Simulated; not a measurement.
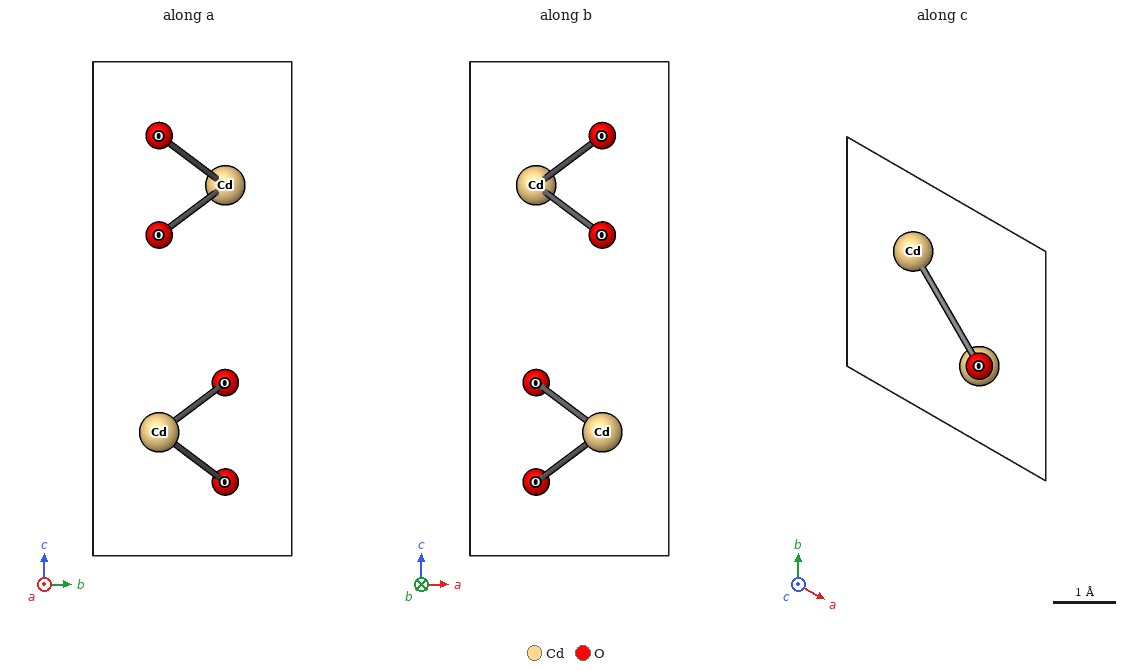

Ball-and-stick drawing of the structure, looking along the a axis, along the b axis and along the c axis. Atoms at the boundary of the conventional unit cell (the box) are drawn once for each face, edge or corner they touch.

Lattice parameters: a = 3.735 Å, b = 3.735 Å, c = 8.048 Å, α = 90.00°, β = 90.00°, γ = 120.00°. Put a along x and b in the xy plane.

Put the structure into a POSCAR file, with free fractional coordinates to two decimals.

```
Cd O
1.0
     3.735    0.000    0.000
    -1.868    3.235    0.000
     0.000    0.000    8.048
Cd O
2 4
Direct
  0.3333 0.6667 0.75
  0.6667 0.3333 0.25
  0.3333 0.6667 0.15
  0.6667 0.3333 0.65
  0.3333 0.6667 0.35
  0.6667 0.3333 0.85
```

Starting structure: a random cell made by a generator, so it need not be a real form of the compound. The geometry was optimised with the program, DFT PBE, scalar-relativistic, plane waves, PAW.

The PBE cell relaxation behind this (6 atoms in its input) took 2.2 min (wall time) on one thread of AMD EPYC (Zen 3), with a peak memory of 0.52 GiB. The host was shared with other jobs. The program was a development build.
